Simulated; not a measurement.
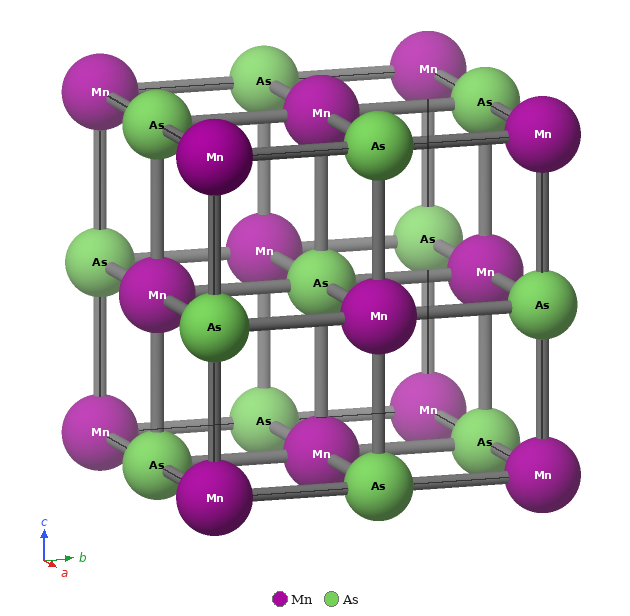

Ball-and-stick representation of a periodic structure, projected slightly off an axis. The edges of the conventional unit cell are marked. Cell: a = 5.26 Å, b = 5.26 Å, c = 5.26 Å, α = 90.00°, β = 90.00°, γ = 90.00°.

The picture shows a generated cell, made by putting these elements into a known structure type (the compound may or may not exist in this form); the geometry isn't optimised. The program was used for an electronic-structure calculation on it.

Question: What structure is drawn here?

Answer: The structure is one of MnAs. Space group Fm-3m (No. 225), lattice face-centred cubic. The prototype is rock salt (NaCl type). One cell contains 4 Mn, 4 As, 8 atoms in all. About every Mn there are six As in an octahedral arrangement at about 2.6 Å. Each As atom has six Mn in an octahedral arrangement at about 2.6 Å around it. The bonds build a three-dimensional framework.

The calculation used DFT, PAW plane waves, r2SCAN, with plane-wave cutoff 500 eV, k-points about 0.33 Å⁻¹ apart, Fermi-Dirac smearing of 0.073 eV, collinear spins.

Question: Which atoms carry magnetic moments in this run, and how do they order?

Answer: The state reached is ferromagnetic. Sizes: Mn 4.0 μB; net moment 7.9 μB in the run's cell of 4 atoms.

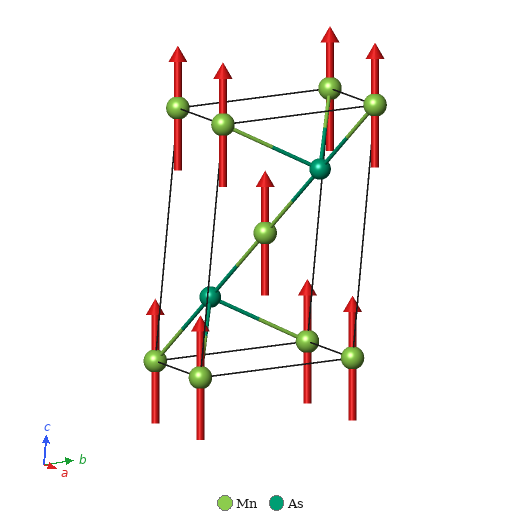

Site moments above 0.25 μB as arrows, small induced ones on non-metal atoms left out (red along the largest or up, blue against, purple across). The run's cell of 4 atoms is drawn in a reduced setting, so axes and origin can differ from the first picture.

Question: What is the electronic character?

Answer: A metal: bands cross the Fermi level.

Question: How are the electrons shared out in a Bader analysis?

Answer: Mn +0.98 e; As -0.98 e.

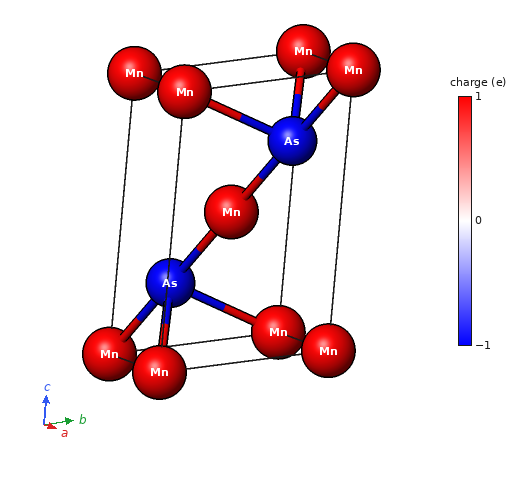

The atoms coloured by those charges. The run's cell of 4 atoms is drawn in a reduced setting, so axes and origin can differ from the first picture.

Question: Is this an equilibrium geometry for the method given?

Answer: No. All forces vanish to within 0.01 eV/Å. The pressure is -1.6 GPa, so the cell would contract.

The run behind this (4 atoms in its input) needed 49 s on one thread (processor not recorded). The program was a development build.
